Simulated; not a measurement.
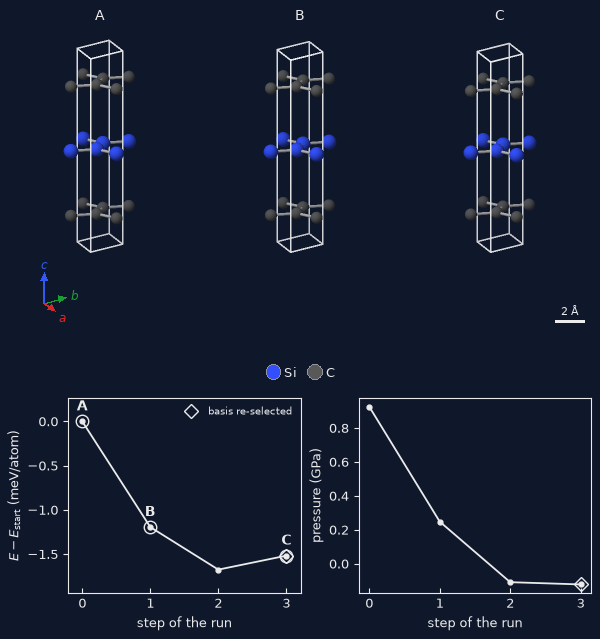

Frames of a relaxation of solid SiC₂ (a generated structure, set up in P6/mmm) (coarse preliminary run), marked on the history of the run. The picture is a ball-and-stick view of the cell of the calculation, seen slightly off an axis.

These are results of an electronic-structure code, DFT PBE, scalar-relativistic, plane waves, PAW, not measurements.

Input
```yaml
crystal:
  lattice:
    - [3.2278011793, 0.0, 0.0]
    - [-1.6139005897, 2.7953578197, 0.0]
    - [0.0, 0.0, 13.7205408527]
  atoms:
    - { symbol: Si, position: [0.3333333333, 0.6666666667, 0.5] }
    - { symbol: Si, position: [0.6666666667, 0.3333333333, 0.5] }
    - { symbol: C, position: [0.3333333333, 0.6666666667, 0.8340867867] }
    - { symbol: C, position: [0.3333333333, 0.6666666667, 0.1659132133] }
    - { symbol: C, position: [0.6666666667, 0.3333333333, 0.8340867867] }
    - { symbol: C, position: [0.6666666667, 0.3333333333, 0.1659132133] }
basis:
  ecutwfc: 420
kpoints:
  mp_grid: { grid: [6, 6, 2] }
hamiltonian:
  xc: pbe
scf:
  occupations: { method: gaussian, width: 0.1 }
  lower_state_search: "off"
output:
  forces: true
  stress: true
  eigenvalues: true
relax:
  adjacent_minimum: "off"
  f_tol: 0.04
  max_steps: 70
  cell: { stress_tol: 0.4 }
```

Command:
```bash
dft run input.yaml --threads 1 --pin off --max-ram 2560MiB --backend cpu --events-out ev --progress --plain --runs-dir out
```

Question: Describe the path.

Answer: Over 2 accepted moves (3 points after the start) the energy falls by 1.5 meV per atom. Largest force component: 0.0055 eV/Å at the start, 0.00045 eV/Å at the end. Pressure: 0.93 GPa at the start and −0.12 GPa at the end. At 1 point the geometry stayed and the basis and grid were re-selected for the new cell (energy shift of 0.2 meV per atom at most each time). The largest moves relative to the cell, 0.13 Å, are those of C3, C4, C5 and C6. C3 goes along −c. Si stays in place. Cell: a = b 3.228 → 3.245 Å (+0.5 %), c 13.721 → 13.499 Å (−1.6 %). Volume −0.6 %. Some distances before and after: Si1–Si2 1.864 → 1.873 Å, C3–C5 1.864 → 1.873 Å. The space group stays P6/mmm (No. 191). Energy changes below include the shifts from bases selected anew. From step 0 to 1: C atoms move most (0.05 Å), energy −1.2 meV per atom. From step 1 to 3: C atoms move most (0.08 Å), volume −0.6 %, energy −0.3 meV per atom.

| step | E − E(0), meV/atom | largest force component, eV/Å | pressure, GPa | volume, Å³/atom | note |
| --- | --- | --- | --- | --- | --- |
| 0 | 0.00 | 0.0055 | 0.93 | 20.633 |  |
| 1 | -1.19 | 0.0040 | 0.25 | 20.633 |  |
| 2 | -1.67 | 0.0004 | -0.11 | 20.511 |  |
| 3 | -1.52 | 0.0004 | -0.12 | 20.511 | same geometry, new basis |

Timing: the PBE cell relaxation behind this (6 atoms in its input) took 4.8 s (wall time) on one thread of Intel Xeon 6975P-C (Granite Rapids), with a peak memory of 0.39 GiB. The host was shared with other jobs. The program was a development build.
